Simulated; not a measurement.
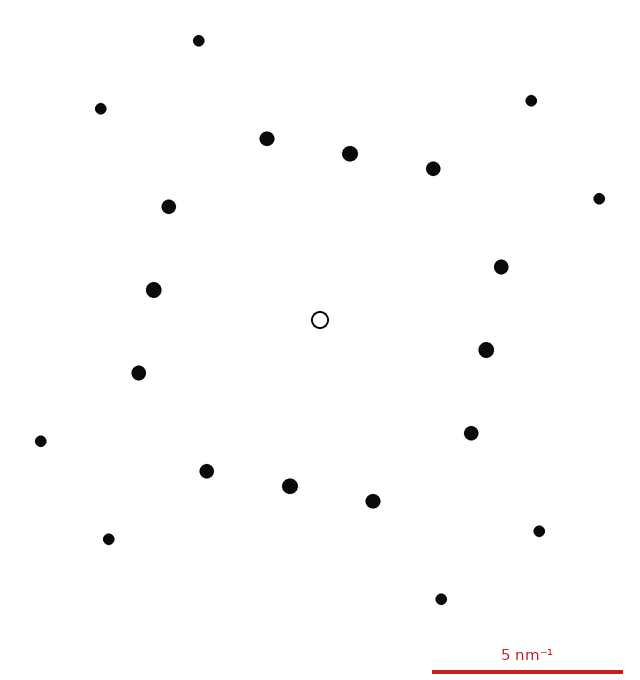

The pattern is a kinematic simulation for 200 kV electrons (no multiple scattering; isotropic B = 0.5 Å²).

Phase: Ni, space group Pm-3n (No. 223), a = 4.493 Å. Structure: coordinates from a relaxation with DFT, revPBE, plane waves (420 eV) with PAW, scalar-relativistic; the starting structure was generated, so it need not be a known form of this composition.

```cif
data_structure
_symmetry_space_group_name_H-M 'Pm-3n'
_symmetry_Int_Tables_number 223
_cell_length_a 4.4930
_cell_length_b 4.4930
_cell_length_c 4.4930
_cell_angle_alpha 90.000
_cell_angle_beta 90.000
_cell_angle_gamma 90.000
_cell_volume 90.70
loop_
_atom_site_label
_atom_site_type_symbol
_atom_site_symmetry_multiplicity
_atom_site_Wyckoff_symbol
_atom_site_fract_x
_atom_site_fract_y
_atom_site_fract_z
_atom_site_occupancy
Ni1 Ni 2 a 0.00000 0.00000 0.00000 1
Ni2 Ni 6 c 0.25000 0.00000 0.50000 1
```

### Which low-index zone axis gives this pattern?

The spots form a square net with both shortest vectors at d = 4.49 Å, 90.0° apart. They index as 1 0 0 (itself extinct) and 0 1 0 (itself extinct), so the zone axis is [001] (or an equivalent direction of <001>).

### Which reflections of this zone are missing, and why?

A screw axis and a glide plane both extinguish reflections such as 0 1 0, 1 0 0, 0 3 0; reflections such as 1 -1 0, 1 1 0, 2 -2 0 are allowed by the space group alone, but for these atoms absent or too weak to see. In a thicker crystal double diffraction can put intensity into those places emptied by glide planes or screw axes that lie on the net of the visible spots, but never into those emptied by centring.

### List the strongest reflections.

Strongest reflections with d > 1.28 Å, one of each family (|F|² from tabulated Gaussian fits of the electron scattering factors, times a small damping for the curvature of the Ewald sphere):

| hkl | d (Å) | I (strongest = 100) |
| --- | --- | --- |
| 2 0 0 | 2.247 | 100 |
| 2 1 0 | 2.009 | 82 |

Timing: the revPBE relaxation behind this (8 atoms in its input) took 8.6 s of wall time on 4 threads of Arm Neoverse V2, with a peak memory of 0.53 GiB. The command was `dft run input.yaml --threads 4 --pin off --max-ram 8192MiB --backend cpu --events-out ev --progress --plain --runs-dir out`. The host was shared, and the program was a development build.
